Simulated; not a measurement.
**ZnO: a changed input and its effect**

System: ZnO (2 atoms in the cell).
Method of run A: DFT, PBE, plane waves, PAW, no spin polarisation.

The structure was built on a prototype by a generator. The geometry comes from this level: r2SCAN (a point of a series of strains). Text and figures count atoms from 1; the logs count them from 0 in places.

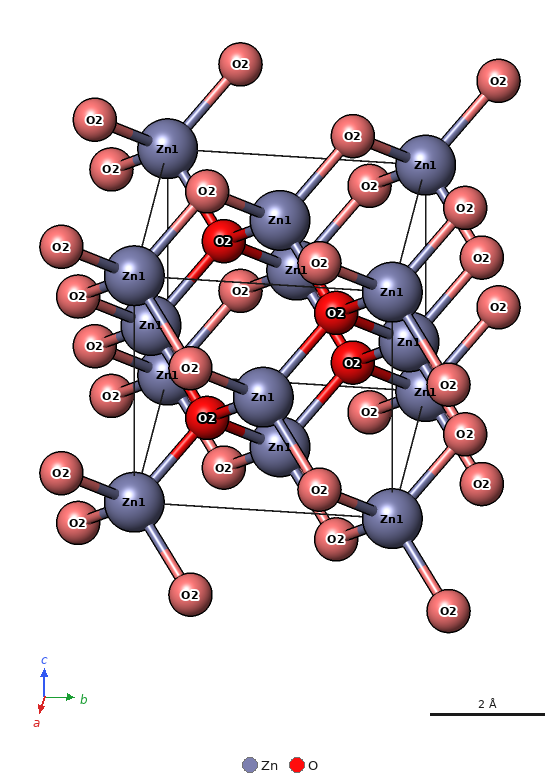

Figure 1. The input geometry (ball-and-stick view of the cell 4 times as large as that of the calculation, set on its symmetry axes, seen at an oblique angle; neighbours outside the cell are drawn fainter; atoms are numbered from 1 in the order of the input).

### The input, run A
```yaml
crystal:
  lattice:
    - [0.0, 2.2877758003, 2.2877758003]
    - [2.2877758003, 0.0, 2.2877758003]
    - [2.2877758003, 2.2877758003, 0.0]
  atoms:
    - { symbol: Zn, position: [0.0, 0.0, 0.0] }
    - { symbol: O, position: [0.25, 0.25, 0.25] }
kpoints:
  mp_grid: { grid: [10, 10, 10] }
  band_path:
    path:
      - [0.0, 0.0, 0.0]
      - [-0.5, -0.5, 0.0]
      - [-0.375, -0.375, 0.25]
      - [-0.375, 0.0, 0.375]
      - [0.0, 0.0, 0.5]
      - [-0.5, -0.25, 0.25]
    npoints: 1
hamiltonian:
  xc: pbe
scf:
  occupations: { method: fermi_dirac, width: 0.02 }
  n_extra_bands: 4
output:
  forces: true
  stress: true
  eigenvalues: true
```

Hardware: 2 threads of an x86-64 CPU, shared host.

### Output, shortened to warnings, some set-up lines, iterations and results (run A)
```
Basis set: ecut = 420 eV, 459 PW (Γ), exchange–correlation on 48×48×48 points (8 copies of the dense FFT grid, shifted against one another)
Symmetry: 24 space group operations
k-points: 47 of 1000 (time reversal used)
Initial density: superposition of atomic densities (neutral atoms: chi_scale 0, normalization atom), corrected by the library's trained network
[...]
SCF iter   1: F=—  HF=-3886.823542 eV  |F-HF|=—  |Δ(HF+E_count)|=         —  Δρ=5.70e-4  dr2=1.84e-5  ethr=1.77e-3  ⟨swp⟩=5.1  Hψ=3332  notcnv=0
SCF iter   2: F=—  HF=-3886.824548 eV  |F-HF|=—  |Δ(HF+E_count)|=   1.01e-3  Δρ=4.51e-4  dr2=2.26e-5  ethr=1.02e-7  ⟨swp⟩=3.0  Hψ=1779  notcnv=0
SCF iter   3: F=—  HF=-3886.824583 eV  |F-HF|=—  |Δ(HF+E_count)|=   3.51e-5  Δρ=2.52e-4  dr2=9.03e-6  ethr=1.02e-7  ⟨swp⟩=2.0  Hψ=1034  notcnv=0
SCF iter   4: F=—  HF=-3886.824590 eV  |F-HF|=—  |Δ(HF+E_count)|=   7.72e-6  Δρ=5.58e-5  dr2=3.52e-7  ethr=5.02e-8  ⟨swp⟩=2.9  Hψ=980  notcnv=0
SCF iter   5: F=—  HF=-3886.824590 eV  |F-HF|=—  |Δ(HF+E_count)|=   9.21e-8  Δρ=3.65e-5  dr2=2.86e-7  ethr=1.96e-9  ⟨swp⟩=2.0  Hψ=993  notcnv=0
SCF iter   6: F=-3886.824590 eV  HF=-3886.824590 eV  |F-HF|=4.37e-10  |Δ(HF+E_count)|=   7.12e-8  Δρ=8.04e-6  dr2=1.04e-8  ethr=5.56e-10  ⟨swp⟩=2.6  Hψ=2316  notcnv=0
SCF 1 converged in 6 iterations: F = -3886.824590 eV  dr2 = 1.04e-8
NSCF: frozen V_eff on 6 k-points
SCF converged after 6 iterations
Free energy (F): -3886.824590 eV
Harris-Foulkes:  -3886.824590 eV  (|F-HF|=4.37e-10)
Internal energy: -3886.824590 eV  (E = F + TS)
E sigma→0 (E₀):  -3886.824590 eV
Fermi energy:    7.482168 eV
--- Per-component energies (eV) ---
  E_band       = 31.215748
  E_kinetic    = 305.729801
  E_local      = -2001.744098  (includes V_loc(G=0)·N_el)
  E_nonlocal   = 667.532407
  E_hartree    = 822.038466
  E_xc         = -209.956520
  E_vxc        = -144.898131  (∫ρ·V_xc dr)
  E_paw        = -1990.110903  (= ΣΔE_a)
  E_vpaw       = -439.482782  (= ΣTr[D̂ρ^β])
  E_aug_tail   = 0.002139  (compensation charges beyond the density's cutoff)
  E_ewald      = -1480.315882
  E_smearing   = -0.000000  (= −TS)
  E_closure    = -0.000000  (closes the sum)
  Σ components = -3886.824590   (vs F -3886.824590, Δ=0.00e0)
--- Forces (eV/Å), atoms counted from 1 ---
  atom   1  Zn     0.00000000    -0.00000000     0.00000000
  atom   2  O      0.00000000    -0.00000000     0.00000000
  max |Σ_I F_I| component: 1.55e-16 eV/Å
--- Stress (GPa, compression-positive) ---
        3.816717       0.000000       0.000000
       -0.000000       3.816717       0.000000
       -0.000000       0.000000       3.816717
  P = ⅓ Tr σ = 3.8167 GPa (38.167 kbar)
```

The input of run B differs as follows (lines with − go, lines with + come):
```diff
-  xc: pbe
+  xc: r2scan
-  occupations: { method: fermi_dirac, width: 0.02 }
+  occupations: { method: fixed }
```

Predict how the results change.

The total energies belong to different methods, so their difference says nothing on which is more stable or more accurate. The gap on the mesh goes from 0.68 to 1.11 eV. The pressure goes from 3.82 to −2.18 GPa. The functional changes from PBE to r2SCAN. The SCF takes 8 iterations against 6. The default cutoff goes from 420 to 500 eV with the change. The plane waves at Γ go from 459 to 609.

### Output, shortened to warnings, some set-up lines, iterations and results (run B)
```
Basis set: ecut = 500 eV, 609 PW (Γ), exchange–correlation on 96×96×96 points (64 copies of the dense FFT grid, shifted against one another)
Symmetry: 24 space group operations
k-points: 47 of 1000 (time reversal used)
Initial density: superposition of atomic densities (neutral atoms: chi_scale 0, normalization atom), corrected by the library's trained network
[...]
SCF iter   1: F=—  HF=-3894.896474 eV  |F-HF|=—  |Δ(HF+E_count)|=         —  Δρ=2.00e-2  dr2=4.69e-2  dr2_τ=4.81e-2  ethr=1.77e-3  ⟨swp⟩=5.2  Hψ=3168  notcnv=0  defer=88
SCF iter   2: F=—  HF=-3894.908422 eV  |F-HF|=—  |Δ(HF+E_count)|=   1.19e-2  Δρ=4.26e-3  dr2=2.90e-3  dr2_τ=3.84e-4  ethr=2.61e-4  ⟨swp⟩=2.3  Hψ=1475  notcnv=0  defer=92
SCF iter   3: F=—  HF=-3894.906170 eV  |F-HF|=—  |Δ(HF+E_count)|=   2.25e-3  Δρ=3.97e-3  dr2=1.35e-3  dr2_τ=8.64e-5  ethr=1.61e-5  ⟨swp⟩=2.6  Hψ=1114  notcnv=0  defer=92
SCF iter   4: F=—  HF=-3894.906324 eV  |F-HF|=—  |Δ(HF+E_count)|=   1.53e-4  Δρ=1.67e-3  dr2=5.96e-4  dr2_τ=6.94e-5  ethr=7.48e-6  ⟨swp⟩=2.9  Hψ=1123  notcnv=0  defer=92
SCF iter   5: F=—  HF=-3894.906192 eV  |F-HF|=—  |Δ(HF+E_count)|=   1.32e-4  Δρ=1.27e-4  dr2=3.93e-6  dr2_τ=6.29e-7  ethr=3.31e-6  ⟨swp⟩=2.3  Hψ=943  notcnv=0  defer=92
SCF iter   6: F=—  HF=-3894.906192 eV  |F-HF|=—  |Δ(HF+E_count)|=   2.65e-7  Δρ=9.77e-5  dr2=1.84e-6  dr2_τ=1.38e-7  ethr=2.18e-8  ⟨swp⟩=2.0  Hψ=1025  notcnv=0  defer=1
SCF iter   7: F=—  HF=-3894.906192 eV  |F-HF|=—  |Δ(HF+E_count)|=   2.60e-7  Δρ=4.86e-5  dr2=4.61e-7  dr2_τ=1.00e-8  ethr=1.02e-8  ⟨swp⟩=1.0  Hψ=611  notcnv=0  defer=1
SCF iter   8: F=-3894.906192 eV  HF=-3894.906192 eV  |F-HF|=1.93e-8  |Δ(HF+E_count)|=   8.98e-8  Δρ=1.15e-5  dr2=2.61e-8  dr2_τ=5.56e-10  ethr=5.56e-10  ⟨swp⟩=4.4  Hψ=2942  …
SCF 1 converged in 8 iterations: F = -3894.906192 eV  dr2 = 2.61e-8
NSCF: frozen V_eff on 6 k-points
SCF converged after 8 iterations
Free energy (F): -3894.906192 eV
Harris-Foulkes:  -3894.906192 eV  (|F-HF|=1.93e-8)
Internal energy: -3894.906192 eV  (E = F + TS)
E sigma→0 (E₀):  -3894.906192 eV
Fermi energy:    6.756468 eV
--- Per-component energies (eV) ---
  E_band       = 21.636269
  E_kinetic    = 305.930638
  E_local      = -2008.882314  (includes V_loc(G=0)·N_el)
  E_nonlocal   = 671.096280
  E_hartree    = 828.090064
  E_xc         = -196.215653
  E_vxc        = -157.668287  (∫ρ·V_xc dr)
  E_paw        = -2014.395595  (= ΣΔE_a)
  E_vpaw       = -454.595009  (= ΣTr[D̂ρ^β])
  E_aug_tail   = 0.000829  (compensation charges beyond the density's cutoff)
  E_vtau       = 9.577764  (kinetic-family band-sum trace: ∫τ·v_τ [+ j·A + Jᵃ·Aᵃ] dr)
  E_ewald      = -1480.315882
  E_core_change = -0.214560  (= ΣΔE_core)
  E_smearing   = -0.000000  (= −TS)
  E_closure    = -0.000000  (closes the sum)
  Σ components = -3894.906192   (vs F -3894.906192, Δ=0.00e0)
--- Forces (eV/Å), atoms counted from 1 ---
  atom   1  Zn     0.00000000    -0.00000000     0.00000000
  atom   2  O      0.00000000    -0.00000000     0.00000000
  max |Σ_I F_I| component: 1.71e-16 eV/Å
--- Stress (GPa, compression-positive) ---
       -2.179277      -0.000000      -0.000000
        0.000000      -2.179277       0.000000
       -0.000000       0.000000      -2.179277
  P = ⅓ Tr σ = -2.1793 GPa (-21.793 kbar)
```

### The two runs side by side

| quantity | run A | run B |
| --- | --- | --- |
| outcome | converged | converged |
| free energy per atom (eV) | −1943.4123 | −1947.4531 |
| gap on the mesh (eV) | 0.68 | 1.11 |
| pressure (GPa) | 3.82 | −2.18 |
| largest force (eV/Å) | 0.000 | 0.000 |
| SCF iterations | 6 | 8 |
| irreducible k-points | 47 | 47 |
| plane waves at Γ | 459 | 609 |
| wall time (shared host) | 1.4 s | 2.7 s |
